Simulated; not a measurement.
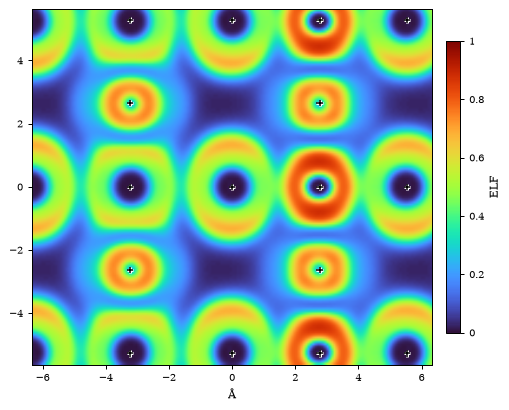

The electron localisation function on a plane through atoms (crosses mark nuclei in the plane).

Level of theory: DFT PBE, scalar-relativistic, plane waves, PAW.

Candidates:
A. Al3Cu2, a = 4.66 Å, b = 4.66 Å, c = 4.86 Å, α = 90.00°, β = 90.00°, γ = 120.00°. Space group P6/mmm; a structure generated by program, which may or may not match a known phase; computed without spin polarisation.
B. SnPb2Se3, a = 4.36 Å, b = 4.36 Å, c = 18.51 Å, α = 90.00°, β = 90.00°, γ = 90.00°. Space group I4/mmm; a structure generated by program, which may or may not match a known phase.
C. Te3Mo2S, a = 3.73 Å, b = 3.73 Å, c = 11.99 Å, α = 90.00°, β = 90.00°, γ = 90.00°. Space group P4/mmm; a structure generated by program, which may or may not match a known phase; the program warned that a starting moment wasn't kept; spin-polarised.

Q: Which candidate gave the map?

A: Candidate C: Te3Mo2S on the (110) plane of the conventional cell, which holds Te, Mo and S. Te–Mo (2.64 Å): the ELF is about 0.45 at the midpoint. Mo–S (2.64 Å): the ELF peaks at about 0.90 in the valence shell of S, 0.8 Å from its nucleus, and is about 0.30 at the midpoint.

Time and hardware: 3 timed runs behind this (PBE cell relaxation; inputs of 5 to 6 atoms) needed 40 s to 8.3 min of wall time each, on one thread of Intel Xeon Platinum 8259CL (Skylake/Cascade Lake) or Intel Xeon Platinum 8488C (Sapphire Rapids). The hosts were shared, so the times are rough. The program was a development build.
